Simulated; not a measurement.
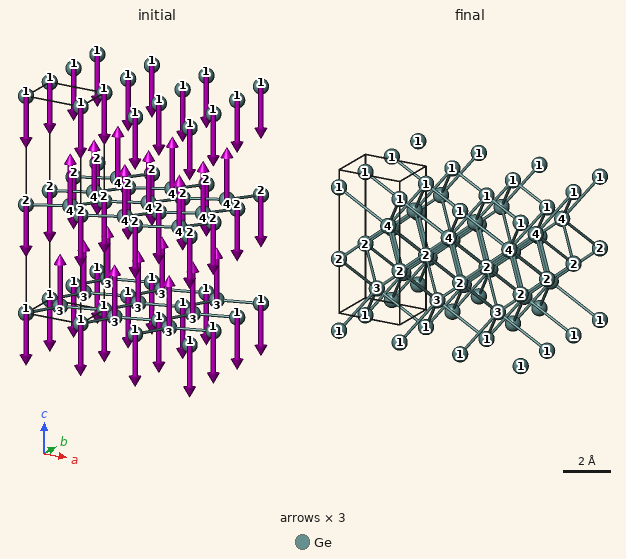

The structure of a crystal of Ge (built on the C_186 type) (coarse preliminary run) before (left) and after (right) a relaxation, at one scale. The purple arrows give the displacements (the part carried along by the change of the cell is left out), magnified 3 times.

Style: ball-and-stick. Shown: the cell of the calculation, repeated 3 × 3 × 1 with one cell outlined, slightly off an axis.

Case: C type (P6_3mc, No. 186).

These are results of DFT PBE, scalar-relativistic, plane waves, PAW, not measurements.

Input file:
```yaml
crystal:
  lattice:
    - [3.4710931051, 0.0, 0.0]
    - [-1.7355465525, 3.0060548079, 0.0]
    - [0.0, 0.0, 9.5419973824]
  atoms:
    - { symbol: Ge, position: [0.0, 0.0, 0.0] }
    - { symbol: Ge, position: [0.0, 0.0, 0.5] }
    - { symbol: Ge, position: [0.3333333333, 0.6666666667, 0.005] }
    - { symbol: Ge, position: [0.6666666667, 0.3333333333, 0.505] }
basis:
  ecutwfc: 420
kpoints:
  mp_grid: { grid: [6, 6, 2] }
hamiltonian:
  xc: pbe
scf:
  occupations: { method: gaussian, width: 0.1 }
  lower_state_search: "off"
output:
  forces: true
  stress: true
  eigenvalues: true
relax:
  adjacent_minimum: "off"
  f_tol: 0.04
  max_steps: 70
  cell: { stress_tol: 0.4 }
```

### Describe what moved and what it gained.

After 17 accepted moves (18 points after the start) the energy has fallen by 1982 meV per atom. The largest force component goes from 0.42 to 0.0023 eV/Å. The pressure goes from 50.25 to 0.18 GPa. At 1 point the geometry stayed and the basis and grid were re-selected for the new cell (energy shift of 2.9 meV per atom at most each time). The largest moves relative to the cell, 0.77 Å, are those of Ge1, Ge2, Ge3 and Ge4. Ge4 goes along +c. Cell: a = b 3.471 → 3.855 Å (+11.1 %), c 9.542 → 6.301 Å (−34.0 %). Volume −18.5 %. Some distances before and after: Ge1–Ge4 5.131 → 2.726 Å, Ge1–Ge3 2.005 → 2.728 Å. New near contacts form: Ge1–Ge4 (5.13 → 2.73 Å), Ge2–Ge3 (5.13 → 2.73 Å). Among the angles between lasting bonds that change: Ge3–Ge1–Ge3 119.9° → 89.9°. The space group (tolerance 0.01 Å) goes from P6_3mc (No. 186) to P6_3/mmc (No. 194). The run took of the order of 50 core-seconds on a shared host.
